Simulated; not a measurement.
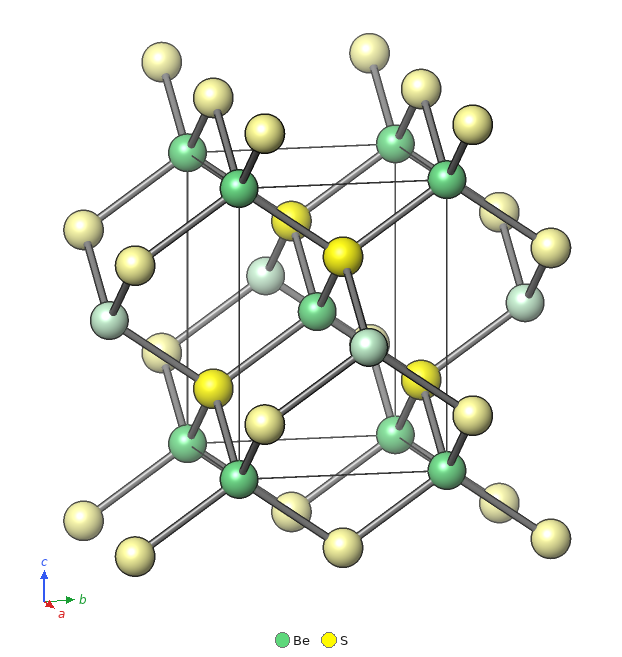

Ball-and-stick representation of a periodic structure, projected slightly off an axis. The parallelepiped is the conventional unit cell. Atoms of adjacent cells appear where they bond to atoms in the box, in fainter colours.

BeS, space group I-4m2 (No. 119), a = 3.443 Å, b = 3.443 Å, c = 4.747 Å, α = 90.00°, β = 90.00°, γ = 90.00°. The cell started as a structure type filled with these elements by a generator (whether the compound takes this form wasn't checked). The cell was then strained or its atoms displaced on purpose. It was run through an electronic-structure code as a DFT input.

This one geometry was computed with an electronic-structure code (DFT, plane waves, PAW) at three levels of theory: PBE, r2SCAN and HSE06. It was relaxed with r2SCAN and then strained.

How does the band gap change with the level of theory?

PBE: a gap of 2.86 eV, indirect; r2SCAN: a gap of 3.31 eV, indirect; HSE06: a gap of 3.80 eV, indirect.

Collect the results in a table.

| level | cutoff (eV) | k-mesh of the run's cell | gap (eV) | pressure (GPa) |
| --- | --- | --- | --- | --- |
| PBE | 420 | 10×10×10 | 2.86 | 2.9 |
| r2SCAN | 500 | 10×10×10 | 3.31 | 2.6 |
| HSE06 | 420 | 6×6×6 | 3.80 | 1.6 |

Gaps are taken on the k-mesh, the band path or extra points of each run.

Wall time of the runs with 2 atoms in the input: PBE single point, 3.2 s; r2SCAN single point, 7.8 s; HSE06 single point, 47 s. They ran on 2 threads (processor not recorded). Launch command: `dft run input.yaml --threads 2 --pin off --max-ram 2211MiB --backend cpu --events-out ev --progress --plain --runs-dir out`. This isn't a like-for-like benchmark. The program was a development build.
